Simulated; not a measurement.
System: TiO₂.

Calculation: relaxed lattice of one prototype by several density functionals, zero stress, symmetry kept, spin-unpolarised plane waves.

- prototype: quartz host
- atoms in cell: 9
- periodic directions: 3

What does the calculation give for the volume per atom by functional? The cases: PBE; PBEsol; r2SCAN.

PBEsol gives 19.637 Å³, r2SCAN 19.688 Å³ and PBE 20.083 Å³. The lattice constant a, in Å, is 5.748 for PBE, 5.706 for PBEsol and 5.711 for r2SCAN. The lattice constant c, in Å, is 6.317 for PBE, 6.267 for PBEsol and 6.274 for r2SCAN.

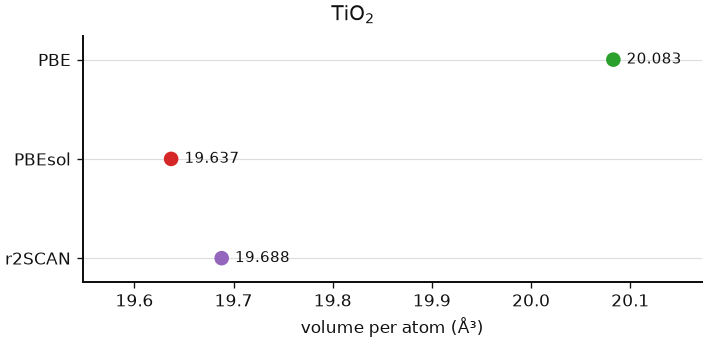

Time and hardware: 3 timed runs behind this (inputs of 9 atoms) needed 27 to 92 s of wall time each, on 2 threads of AMD EPYC 7R13 (Zen 3). The machines were shared, and the program was a development build.
